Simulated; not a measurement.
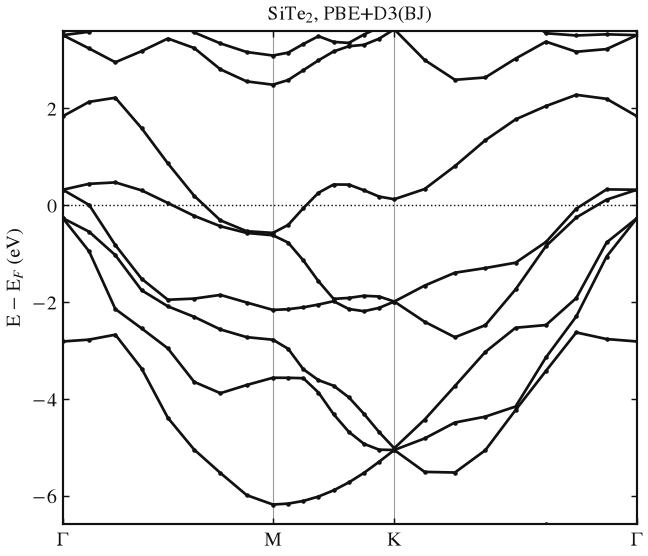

Write a caption that states what the plot shows.

Band structure of SiTe₂ (slab), 3 atoms in the cell, 1T type, biaxial strain −0.040, atoms relaxed. Level of theory: DFT PBE+D3(BJ), scalar-relativistic, plane waves, PAW, no spin polarisation, 15×15×1 k mesh, 420 eV cutoff, Gaussian smearing of 0.1 eV. Energies are counted from the Fermi level.

A metal: 3 bands cross the Fermi level along this path. The last band that the electron count would fill rises to 0.47 eV above the Fermi level between Γ and M, leaving holes there, and the next band dips to 0.57 eV below it at M, holding electrons: an overlap of 1.04 eV. Bands cross the Fermi level on every line of the path. At Γ the nearest levels lie 0.27 eV below and 0.32 eV above the Fermi level.

Timing: the PBE+D3(BJ) relaxation behind this (3 atoms in its input) took 58 s of wall time on one thread (processor not recorded). The program was a development build.
